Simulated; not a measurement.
Al5Cu: geometry relaxation

- system: Al5Cu (P-3m1, 6 atoms in the cell)
- method: DFT PBE, scalar-relativistic, plane waves, PAW, no spin polarisation

The structure was made by a generator, so it may or may not be a known phase. Figures and captions count atoms from 1; the log counts them from 0 in places.

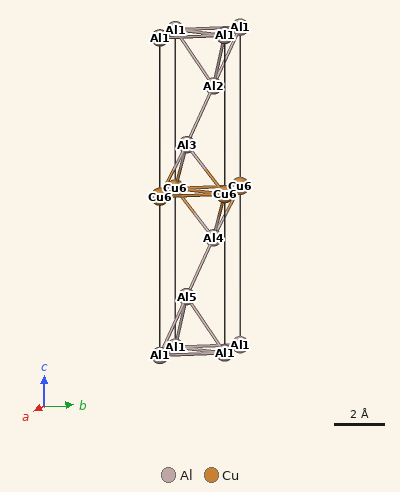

*The structure as given in the input (ball-and-stick view of the cell of the calculation, seen slightly off an axis; atoms are numbered from 1 in the order of the input). An atom can appear more than once, as a periodic image.*

Near neighbours in the periodic cell (some may lie outside the picture): Al has 12 Al at 2.75 to 2.76 Å; Al has 9 Al at 2.75 to 2.76 Å and 3 Cu at 2.54 Å; Cu has 6 Al at 2.54 Å and 6 Cu at 2.75 Å.

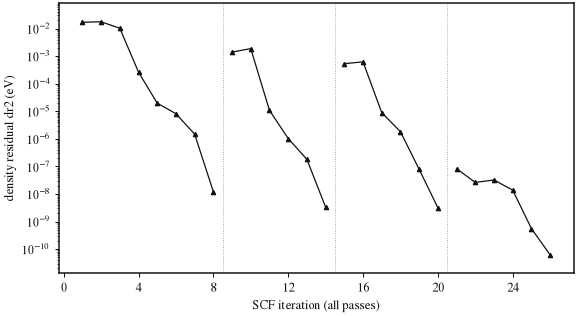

*Convergence of the self-consistent field: density residual dr2 against the SCF iteration. The dotted lines part the SCF passes of the relaxation: geometry steps, rejected trials and re-solves on a re-selected basis.*

The passes take 8, 6, 6 and 6 iterations.

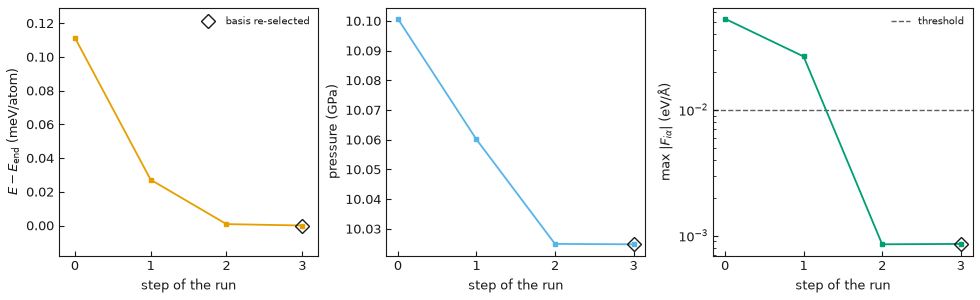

*Progress of the relaxation, step by step (the first geometry is step 0 here and step 1 in the log).*

The largest moves relative to the cell, 0.009 Å, are those of Al3 and Al4. Cu stays in place. Among the contacts that change: Al3–Cu6 2.538 → 2.546 Å. The space group stays P-3m1 (No. 164). After 2 geometry steps the energy has fallen by 0.1 meV per atom. The largest force component goes from 0.053 to 0.00086 eV/Å. Pressure: 10.10 GPa at the start and 10.02 GPa at the end. A last SCF at the same geometry on a re-selected plane-wave basis shifts the energy by next to nothing (0.0 meV per atom). (Atoms are counted from 1 in the order of the input.)

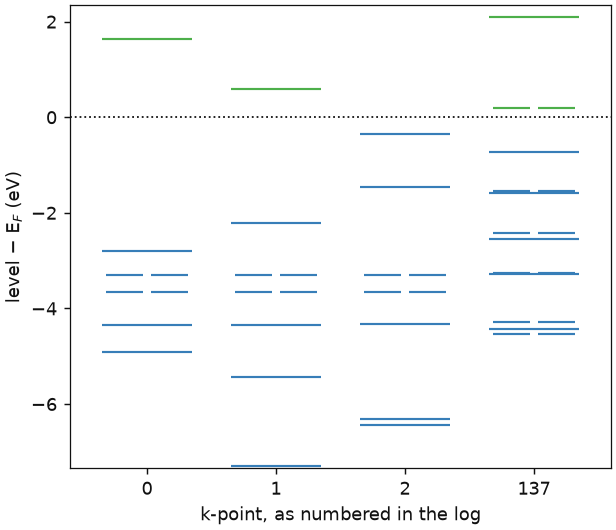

*Kohn–Sham levels near the Fermi level (dotted) at the few k-points that the log prints; levels within 0.02 eV of each other stand side by side.*

The system is metallic on the full mesh.

The input and output of the run follow.

### Input
```yaml
crystal:
  lattice:
    - [2.7512964682, -2.79e-08, 0.0]
    - [-1.3756482099, 2.3826926487, 0.0]
    - [0.0, 0.0, 13.0016833995]
  atoms:
    - { symbol: Al, position: [0.0, 0.0, 0.0] }
    - { symbol: Al, position: [0.3333333333, 0.6666666667, 0.8260272702] }
    - { symbol: Al, position: [0.6666666667, 0.3333333333, 0.6522270975] }
    - { symbol: Al, position: [0.3333333333, 0.6666666667, 0.3477729025] }
    - { symbol: Al, position: [0.6666666667, 0.3333333333, 0.1739727298] }
    - { symbol: Cu, position: [0.0, 0.0, 0.5] }
basis:
  ecutwfc: 420
kpoints:
  mp_grid: { grid: [18, 18, 4] }
hamiltonian:
  xc: pbe
scf:
  occupations: { method: gaussian, width: 0.1 }
output:
  forces: true
  stress: true
  eigenvalues: true
relax:
  adjacent_minimum: "off"
  f_tol: 0.01
  max_steps: 30
  cell: { stress_tol: 0.1, fix: [volume] }
```

Command:
```bash
dft run input.yaml --threads 4 --pin off --max-ram 8192MiB --backend cpu --events-out ev --progress --plain --runs-dir out
```

### Log
```
Engine: dft, aarch64-unknown-linux-gnu
Pseudopotentials: kind: paw
Pseudopotential: Al, paw, valence charge 3, recommended cutoff 420 eV (normal), Al.paw
Pseudopotential: Cu, paw, valence charge 19, recommended cutoff 420 eV (normal), Cu.paw
Functional definition: PBE
  parameter kappa = 0.804
  parameter beta = 0.06672455060314922
  exchange = pbe_x(kappa = kappa, mu = beta*pi^2/3)
  correlation = pbe_c(beta = beta)
Crystal: 6 atoms, lattice volume = 85.232 Å³
Basis set: ecut = 420 eV, 1681 PW (Γ), exchange–correlation on 40×40×180 points (8 copies of the dense FFT grid, shifted against one another)
Bands: 23, of which v1, the nominal top of the filled ones, is band 17 counted from 1 (16 counted from 0)
Symmetry: 12 space group operations
Space group: P-3m1 (ITA 164), of the structure as read, at distance tolerance 4.4e-5 Å
k-points: 138 of 1296
Non-local potential: Al, projectors of the file, l = 0: 2, l = 1: 2, l = 2: 1
Non-local potential: Cu, projectors of the file, l = 0: 3, l = 1: 2, l = 2: 3, l = 3: 1
PAW form: soft (Blöchl's): semilocal exchange-correlation on the pseudo side does not see the compensation charge
PAW one-centre angular grid: Al, 110 points (default); XC on 64 Gauss nodes
PAW one-centre angular grid: Cu, 590 points (default); XC on 64 Gauss nodes
Initial density: superposition of atomic densities (neutral atoms: chi_scale 0, normalization atom), corrected by the library's trained network
Initial wavefunctions: pseudopotential atomic-orbital guess
Functional: x = pbe(κ = 0.804, μ = 0.2195149727645171), c = pbe(β = 0.06672455060314922)
SCF iter   1: F=—  HF=-9312.667241 eV  |F-HF|=—  |Δ(HF+E_count)|=         —  Δρ=1.98e-3  dr2=1.70e-2  ethr=1.77e-3  ⟨swp⟩=7.1  Hψ=17508  notcnv=0  defer=5
preconditioner: auto → none  [metal: Δε(μ)=0.022 eV  Ē_g=7.679 eV  σ=0.100 eV  W_gap=0.12  n_scr=8 (ndim 8)  ℏωp=20.5 eV  f_vac=0.000  D(μ)=2.53/eV (n_scr^D=8)  sad-step TF]
SCF iter   2: F=—  HF=-9312.667158 eV  |F-HF|=—  |Δ(HF+E_count)|=   8.28e-5  Δρ=1.82e-3  dr2=1.77e-2  ethr=5.01e-5  ⟨swp⟩=1.0  Hψ=4282  notcnv=0  defer=6
SCF iter   3: F=—  HF=-9312.666767 eV  |F-HF|=—  |Δ(HF+E_count)|=   3.90e-4  Δρ=8.48e-4  dr2=1.03e-2  ethr=5.01e-5  ⟨swp⟩=1.5  Hψ=3165  notcnv=0  defer=6
SCF iter   4: F=—  HF=-9312.666195 eV  |F-HF|=—  |Δ(HF+E_count)|=   5.72e-4  Δρ=2.33e-4  dr2=2.64e-4  ethr=3.02e-5  ⟨swp⟩=1.4  Hψ=3089  notcnv=0  defer=6
SCF iter   5: F=—  HF=-9312.666183 eV  |F-HF|=—  |Δ(HF+E_count)|=   1.20e-5  Δρ=1.44e-4  dr2=1.97e-5  ethr=7.75e-7  ⟨swp⟩=1.4  Hψ=3110  notcnv=0  defer=6
SCF iter   6: F=—  HF=-9312.666143 eV  |F-HF|=—  |Δ(HF+E_count)|=   4.01e-5  Δρ=4.66e-5  dr2=8.20e-6  ethr=5.80e-8  ⟨swp⟩=1.8  Hψ=3524  notcnv=0  defer=6
SCF iter   7: F=—  HF=-9312.666143 eV  |F-HF|=—  |Δ(HF+E_count)|=   4.89e-7  Δρ=2.31e-5  dr2=1.48e-6  ethr=2.41e-8  ⟨swp⟩=2.0  Hψ=3908  notcnv=0  defer=6
SCF iter   8: F=-9312.666142 eV  HF=-9312.666142 eV  |F-HF|=1.02e-9  |Δ(HF+E_count)|=   1.56e-7  Δρ=4.40e-6  dr2=1.21e-8  ethr=2.94e-10  ⟨swp⟩=6.1  Hψ=14128  notcnv=0
SCF 1 converged in 8 iterations: F = -9312.666142 eV  dr2 = 1.21e-8
  greatest PAW one-centre occupation: 1.000 electrons in one spin orbital (limit 2), on the Cu atom at site 5 (counted from 0), in its partial waves of l = 0
relax step   1: F+E_penalty+E_count = -9312.66614244 eV  Δ(F+E_penalty+E_count) = +0.000e0 eV  max|allowed force component| = 5.301e-2 eV/Å  Δτ_max = 0.0000 Å  P = +10.101 GPa  Ω = 85.232 Å³  fix = [volume]  reactions: volume +10.101 GPa  (8 SCF iters, dr2 threshold 1.00e-7 eV, accepted)
Initial density: handed on by an earlier stage of this run
Initial wavefunctions: those handed on with the density
iter 1 solved again at ethr=4.15e-6 eV; its pass at ethr=3.10e-3 eV (dr2=1.41e-3 eV) is discarded
SCF iter   1: F=—  HF=-9312.666765 eV  |F-HF|=—  |Δ(HF+E_count)|=         —  Δρ=2.84e-4  dr2=1.41e-3  ethr=4.15e-6  ⟨swp⟩=1.1  Hψ=15772  notcnv=0
preconditioner: auto → none  [metal: Δε(μ)=0.016 eV  Ē_g=7.648 eV  σ=0.100 eV  W_gap=0.09  n_scr=8 (ndim 8)  ℏωp=20.5 eV  f_vac=0.000  D(μ)=2.49/eV (n_scr^D=8)]
SCF iter   2: F=—  HF=-9312.666811 eV  |F-HF|=—  |Δ(HF+E_count)|=   4.63e-5  Δρ=3.74e-4  dr2=1.88e-3  ethr=4.15e-6  ⟨swp⟩=1.5  Hψ=3550  notcnv=0
SCF iter   3: F=—  HF=-9312.666694 eV  |F-HF|=—  |Δ(HF+E_count)|=   1.18e-4  Δρ=8.25e-5  dr2=1.08e-5  ethr=4.15e-6  ⟨swp⟩=1.3  Hψ=3240  notcnv=0
SCF iter   4: F=—  HF=-9312.666648 eV  |F-HF|=—  |Δ(HF+E_count)|=   4.57e-5  Δρ=2.24e-5  dr2=1.03e-6  ethr=3.19e-8  ⟨swp⟩=1.4  Hψ=3410  notcnv=0
SCF iter   5: F=—  HF=-9312.666648 eV  |F-HF|=—  |Δ(HF+E_count)|=   8.29e-8  Δρ=1.05e-5  dr2=1.80e-7  ethr=3.03e-9  ⟨swp⟩=2.0  Hψ=3979  notcnv=0
SCF iter   6: F=-9312.666648 eV  HF=-9312.666648 eV  |F-HF|=4.78e-10  |Δ(HF+E_count)|=   3.49e-8  Δρ=2.29e-6  dr2=3.34e-9  ethr=5.16e-10  ⟨swp⟩=4.5  Hψ=10049  notcnv=0
SCF 2 converged in 6 iterations: F = -9312.666648 eV  dr2 = 3.34e-9
relax step   2: F+E_penalty+E_count = -9312.66664782 eV  Δ(F+E_penalty+E_count) = -5.054e-4 eV  max|allowed force component| = 2.658e-2 eV/Å  Δτ_max = 0.0046 Å  P = +10.060 GPa  Ω = 85.232 Å³  energy of the carried Pulay correction = +8.255e-16 eV  fix = [volume]  reactions: volume +10.060 GPa  (6 SCF iters, dr2 threshold 1.76e-7 eV, accepted)
iter 1 solved again at ethr=1.58e-6 eV; its pass at ethr=3.10e-3 eV (dr2=5.36e-4 eV) is discarded
SCF iter   1: F=—  HF=-9312.666880 eV  |F-HF|=—  |Δ(HF+E_count)|=         —  Δρ=2.22e-4  dr2=5.34e-4  ethr=1.58e-6  ⟨swp⟩=1.1  Hψ=15690  notcnv=0
preconditioner: auto → none  [metal: Δε(μ)=0.015 eV  Ē_g=7.645 eV  σ=0.100 eV  W_gap=0.09  n_scr=8 (ndim 8)  ℏωp=20.5 eV  f_vac=0.000  D(μ)=2.48/eV (n_scr^D=8)]
SCF iter   2: F=—  HF=-9312.666896 eV  |F-HF|=—  |Δ(HF+E_count)|=   1.68e-5  Δρ=2.69e-4  dr2=6.23e-4  ethr=1.57e-6  ⟨swp⟩=2.2  Hψ=4215  notcnv=0
SCF iter   3: F=—  HF=-9312.666851 eV  |F-HF|=—  |Δ(HF+E_count)|=   4.54e-5  Δρ=6.43e-5  dr2=8.94e-6  ethr=1.57e-6  ⟨swp⟩=1.3  Hψ=3281  notcnv=0
SCF iter   4: F=—  HF=-9312.666807 eV  |F-HF|=—  |Δ(HF+E_count)|=   4.44e-5  Δρ=3.06e-5  dr2=1.82e-6  ethr=2.63e-8  ⟨swp⟩=1.5  Hψ=3526  notcnv=0
SCF iter   5: F=—  HF=-9312.666806 eV  |F-HF|=—  |Δ(HF+E_count)|=   2.37e-7  Δρ=8.14e-6  dr2=7.86e-8  ethr=5.36e-9  ⟨swp⟩=1.7  Hψ=3586  notcnv=0
SCF iter   6: F=-9312.666806 eV  HF=-9312.666806 eV  |F-HF|=1.46e-11  |Δ(HF+E_count)|=   2.63e-9  Δρ=2.40e-6  dr2=3.17e-9  ethr=1.51e-10  ⟨swp⟩=4.2  Hψ=9616  notcnv=0
SCF 3 converged in 6 iterations: F = -9312.666806 eV  dr2 = 3.17e-9
relax step   3: F+E_penalty+E_count = -9312.66680636 eV  Δ(F+E_penalty+E_count) = -1.585e-4 eV  max|allowed force component| = 8.544e-4 eV/Å  Δτ_max = 0.0039 Å  P = +10.025 GPa  Ω = 85.232 Å³  energy of the carried Pulay correction = -3.498e-17 eV  fix = [volume]  reactions: volume +10.025 GPa  (6 SCF iters, dr2 threshold 5.15e-8 eV, accepted)
Initial wavefunctions: pseudopotential atomic-orbital guess (no wavefunctions were taken with the density)
iter 1 solved again at ethr=3.86e-7 eV; its pass at ethr=3.10e-3 eV (dr2=1.31e-4 eV) is discarded
SCF iter   1: F=—  HF=-9312.666840 eV  |F-HF|=—  |Δ(HF+E_count)|=         —  Δρ=6.58e-5  dr2=8.29e-8  ethr=3.86e-7  ⟨swp⟩=2.7  Hψ=23861  notcnv=0
eigensolver tolerance schedule: the retry pair's looser diagonalisation over-reported the residual by 1582.20 of it (diagonalisation noise at 0.25 of the residual, at the tolerance the schedule requests for it); recorded, not acted on — ethr = c·dr2/N_el stays at c = 1.0e-1
preconditioner: auto → none  [metal: Δε(μ)=0.014 eV  Ē_g=7.647 eV  σ=0.100 eV  W_gap=0.08  n_scr=8 (ndim 8)  ℏωp=20.5 eV  f_vac=0.000  D(μ)=2.49/eV (n_scr^D=8)]
SCF iter   2: F=—  HF=-9312.666809 eV  |F-HF|=—  |Δ(HF+E_count)|=   3.13e-5  Δρ=3.30e-5  dr2=2.63e-8  ethr=2.44e-10  ⟨swp⟩=2.0  Hψ=5549  notcnv=0
SCF iter   3: F=—  HF=-9312.666810 eV  |F-HF|=—  |Δ(HF+E_count)|=   1.64e-6  Δρ=7.35e-6  dr2=3.23e-8  ethr=7.73e-11  ⟨swp⟩=2.4  Hψ=4842  notcnv=0
SCF iter   4: F=—  HF=-9312.666811 eV  |F-HF|=—  |Δ(HF+E_count)|=   7.72e-8  Δρ=1.63e-6  dr2=1.38e-8  ethr=7.73e-11  ⟨swp⟩=1.7  Hψ=3721  notcnv=0
SCF iter   5: F=—  HF=-9312.666811 eV  |F-HF|=—  |Δ(HF+E_count)|=  7.95e-10  Δρ=5.28e-7  dr2=5.57e-10  ethr=4.06e-11  ⟨swp⟩=1.0  Hψ=3178  notcnv=0
SCF iter   6: F=-9312.666811 eV  HF=-9312.666811 eV  |F-HF|=2.91e-11  |Δ(HF+E_count)|=  6.00e-11  Δρ=2.38e-7  dr2=6.20e-11  ethr=1.00e-12  ⟨swp⟩=3.8  Hψ=8889  notcnv=0
SCF 4 converged in 6 iterations: F = -9312.666811 eV  dr2 = 6.20e-11
relax step   4: F+E_penalty+E_count = -9312.66681051 eV  Δ(F+E_penalty+E_count) = -4.152e-6 eV  max|allowed force component| = 8.602e-4 eV/Å  Δτ_max = 0.0000 Å  P = +10.025 GPa  Ω = 85.232 Å³  fix = [volume]  reactions: volume +10.025 GPa  stress off target by 1.39e-2 GPa on what of the cell is left free  SCF on the basis re-selected at this cell (its energy is not comparable with the rows above)  (6 SCF iters)
basis re-selected at this cell: Δ(F+E_penalty+E_count) = -4.152e-6 eV, ΔP = -0.000 GPa vs the last step (what re-selecting the basis moved, of the pressure what is left beyond the Pulay correction that the steps carried, after the strain that the cell walked since its last selection, with what the two solves' SCF thresholds leave and, on support functions, any second-order correction that the steps lacked; it is no measure of the basis error at this ecutwfc). This SCF's stress stands 1.39e-2 GPa from its target on what of the cell is left free (relax.cell.stress_tol is 1.00e-1 GPa) and its largest allowed force component is 8.60e-4 eV/Å (relax.f_tol is 1.00e-2 eV/Å): within both
SCF converged after 6 iterations
Free energy (F): -9312.666811 eV
Harris-Foulkes:  -9312.666811 eV  (|F-HF|=2.91e-11)
Internal energy: -9312.654375 eV  (E = F + TS)
E sigma→0 (E₀):  -9312.660593 eV
Entropy (-TS):   -0.012436 eV (-2.073 meV/atom)
Fermi energy:    10.316168 eV
--- Per-component energies (eV) ---
  E_band       = -415.291085
  E_kinetic    = 423.101550
  E_local      = -11088.345842  (includes V_loc(G=0)·N_el)
  E_nonlocal   = 440.407342
  E_hartree    = 5271.683190
  E_xc         = -292.551479
  E_vxc        = -266.023447  (∫ρ·V_xc dr)
  E_paw        = -3998.849985  (= ΣΔE_a)
  E_vpaw       = -467.797266  (= ΣTr[D̂ρ^β])
  E_aug_tail   = 0.000288  (compensation charges beyond the density's cutoff)
  E_ewald      = -68.099439
  E_smearing   = -0.012436  (= −TS)
  E_closure    = -0.000000  (closes the sum)
  Σ components = -9312.666811   (vs F -9312.666811, Δ=0.00e0)
--- Forces (eV/Å), atoms counted from 1 ---
  atom   1  Al     0.00000000     0.00000000     0.00000000
  atom   2  Al     0.00000000    -0.00000000     0.00065643
  atom   3  Al     0.00000000    -0.00000000    -0.00086017
  atom   4  Al    -0.00000000     0.00000000     0.00086017
  atom   5  Al    -0.00000000     0.00000000    -0.00065643
  atom   6  Cu     0.00000000     0.00000000     0.00000000
  max |Σ_I F_I| component: 1.16e-18 eV/Å
--- Stress (GPa, compression-positive) ---
       10.017826       0.000000      -0.000000
        0.000000      10.017826      -0.000000
       -0.000000      -0.000000      10.038724
  P = ⅓ Tr σ = 10.0248 GPa (100.248 kbar)
--- Band table (eV; the first three rows and the last of 138) ---
  k-point 0: bands = ["-103.1813", "-60.6516", "-60.4749", "-60.4749", "-1.4445", "-0.6933", "-0.3170", "1.9138", "2.3233", "5.4023", "5.9693", "6.6560", "6.6560", "7.0252", "7.0252", "7.5241", "11.9568", "12.9204", "18.8879", "19.7997", "22.0805", "22.0805", "22.1100"]
  k-point 1: bands = ["-103.1813", "-60.6516", "-60.4749", "-60.4749", "-1.4023", "-0.9069", "0.0020", "1.3215", "3.0150", "4.8745", "5.9779", "6.6560", "6.6560", "7.0252", "7.0252", "8.0995", "10.9001", "14.0834", "17.5433", "21.0918", "22.1102", "22.1102", "22.1144"]
  k-point 2: bands = ["-103.1813", "-60.6516", "-60.4749", "-60.4749", "-1.3353", "-1.0678", "0.3931", "0.8236", "3.8877", "4.0034", "5.9805", "6.6560", "6.6560", "7.0252", "7.0252", "8.8608", "9.9709", "15.3448", "16.2159", "22.0767", "22.1108", "22.1108", "22.1684"]
  k-point 137: bands = ["-103.1779", "-60.6472", "-60.4986", "-60.4986", "5.7893", "5.7893", "5.8833", "6.0328", "6.0328", "7.0263", "7.0613", "7.0613", "7.7765", "7.8893", "7.8893", "8.7245", "8.7830", "8.7830", "9.5935", "10.5140", "10.5140", "12.4233", "12.7131"]
--- Relaxed structure (3 steps of the walk, 3 accepted, 1 SCFs on fresh bases) ---
  F+E_penalty+E_count = -9312.66681051 eV   max|allowed force component| = 8.602e-4 eV/Å   (the final SCF, on the basis selected at the relaxed cell)
  cell:  # Å, volume = 85.2325 Å³
    - [2.7490737482853596, -2.789931904007265e-8, -5.5776520964059835e-33]
    - [-1.3745368499811608, 2.3807677168416883, -7.129440412764024e-20]
    - [-3.948181594699604e-27, -3.8903350650196297e-19, 13.022716507968369]
  atoms:
    - { symbol: Al, position: [4.1258317237978284e-35, 8.616251178138623e-35, 1.389822813927824e-20] }
    - { symbol: Al, position: [0.3333333333333333, 0.6666666666666666, 0.8264504926137103] }
    - { symbol: Al, position: [0.6666666666666667, 0.33333333333333337, 0.6528850218003861] }
    - { symbol: Al, position: [0.3333333333333333, 0.6666666666666666, 0.34711497819961384] }
    - { symbol: Al, position: [0.6666666666666667, 0.33333333333333337, 0.17354950738628971] }
    - { symbol: Cu, position: [1.0833355937178202e-34, -2.407412430484045e-35, 0.5] }
```

### Trajectory as extended XYZ (Å, eV, eV/Å), 4 frames, from step=1 to step=4
```
6
Lattice="2.7513 0.0000 0.0000 -1.3756 2.3827 0.0000 0.0000 0.0000 13.0017" Properties=species:S:1:pos:R:3:forces:R:3 step=1 energy=-9312.66614 pressure_GPa=10.10
Al    0.0000    0.0000    0.0000    0.0000   0.0000   0.0000
Al    0.0000    1.5885   10.7397    0.0000   0.0000   0.0100
Al    1.3756    0.7942    8.4801    0.0000   0.0000   0.0530
Al    0.0000    1.5885    4.5216    0.0000   0.0000  -0.0530
Al    1.3756    0.7942    2.2619    0.0000   0.0000  -0.0100
Cu    0.0000    0.0000    6.5008    0.0000   0.0000   0.0000
6
Lattice="2.7504 0.0000 0.0000 -1.3752 2.3819 0.0000 0.0000 0.0000 13.0105" Properties=species:S:1:pos:R:3:forces:R:3 step=2 energy=-9312.66665 pressure_GPa=10.06
Al    0.0000    0.0000    0.0000    0.0000   0.0000   0.0000
Al    0.0000    1.5879   10.7508    0.0000   0.0000  -0.0010
Al    1.3752    0.7940    8.4904    0.0000   0.0000   0.0266
Al    0.0000    1.5879    4.5201    0.0000   0.0000  -0.0266
Al    1.3752    0.7940    2.2597    0.0000   0.0000   0.0010
Cu    0.0000    0.0000    6.5052    0.0000   0.0000   0.0000
6
Lattice="2.7491 0.0000 0.0000 -1.3745 2.3808 0.0000 0.0000 0.0000 13.0227" Properties=species:S:1:pos:R:3:forces:R:3 step=3 energy=-9312.66681 pressure_GPa=10.02
Al    0.0000    0.0000    0.0000    0.0000   0.0000   0.0000
Al    0.0000    1.5872   10.7626    0.0000   0.0000   0.0007
Al    1.3745    0.7936    8.5023    0.0000   0.0000  -0.0009
Al    0.0000    1.5872    4.5204    0.0000   0.0000   0.0009
Al    1.3745    0.7936    2.2601    0.0000   0.0000  -0.0007
Cu    0.0000    0.0000    6.5114    0.0000   0.0000   0.0000
6
Lattice="2.7491 0.0000 0.0000 -1.3745 2.3808 0.0000 0.0000 0.0000 13.0227" Properties=species:S:1:pos:R:3:forces:R:3 step=4 energy=-9312.66681 pressure_GPa=10.02
Al    0.0000    0.0000    0.0000    0.0000   0.0000   0.0000
Al    0.0000    1.5872   10.7626    0.0000   0.0000   0.0007
Al    1.3745    0.7936    8.5023    0.0000   0.0000  -0.0009
Al    0.0000    1.5872    4.5204    0.0000   0.0000   0.0009
Al    1.3745    0.7936    2.2601    0.0000   0.0000  -0.0007
Cu    0.0000    0.0000    6.5114    0.0000   0.0000   0.0000
```

### Summary

```csv
quantity,value
outcome,converged
space group (tolerance 0.01 Å),P-3m1 (164)
electrons treated,34
free energy,−9312.6668 eV
Fermi energy,10.316 eV
gap on the k-point mesh,none (metallic)
pressure,10.02 GPa
final volume,85.23 Å³
largest force (length of the vector) at the end,0.001 eV/Å
final cell,"a = 2.749 Å, b = 2.749 Å, c = 13.023 Å, α = 90.00°, β = 90.00°, γ = 120.00°"
hardware,"4 threads of Arm Neoverse V2, 240 GiB of memory available, shared host"
wall time,14 s (CPU time 55 s)
peak memory,0.55 GiB
```

### Notes

The cell is under a pressure of 10.0 GPa at this level, so it is not at its volume of zero pressure.
